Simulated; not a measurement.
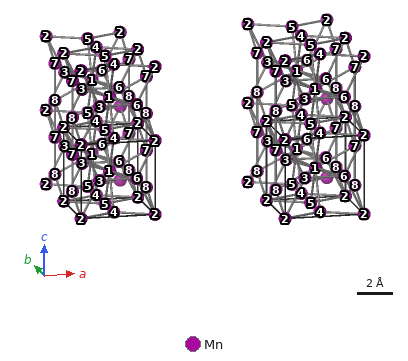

Two geometries of crystalline Mn (built on the beta-tungsten (A15)_223 type) (coarse preliminary run), drawn at one scale. One is the start of a relaxation, the other its converged end. A ball-and-stick model of the cell of the calculation, repeated 1 × 2 × 2 with one cell outlined, seen slightly off an axis.

Computed with DFT PBE, scalar-relativistic, plane waves, PAW. Settings: plane-wave cutoff 420 eV; k-point mesh 4 × 4 × 4; occupations gaussian; smearing width 0.1 eV; collinear spin; cell and atoms relaxed; force threshold 0.04 eV/Å; at most 70 steps.

**Which of the two is the end point?**

The left one is the relaxed one. Case: beta-tungsten (A15) type (Pm-3n, No. 223). No atom moves by more than 0.005 Å relative to the cell. The drawn cell changes as follows: a = b = c 4.726 → 4.430 Å (−6.3 %); the volume changes by −17.7 %. Some distances before and after: Mn3–Mn4 2.894 → 2.713 Å, Mn1–Mn3 2.642 → 2.476 Å, Mn3–Mn6 2.363 → 2.215 Å. The space group stays Pm-3n (No. 223). After 4 accepted moves (5 points after the start) the energy has fallen by 266 meV per atom. All forces vanish by symmetry, so only the cell relaxes. The pressure goes from −31.28 to 0.02 GPa. The SCF was repeated once at an unchanged geometry on a basis and grid sized afresh for the cell, which shifted the energy by 0.8 meV per atom at most. The run may lie on a higher electronic state than the lowest, so the end point isn't shown to be the ground-state structure.

The PBE cell relaxation behind this (8 atoms in its input) needed 64 s of wall time on one thread (processor not recorded). The program was a development build.
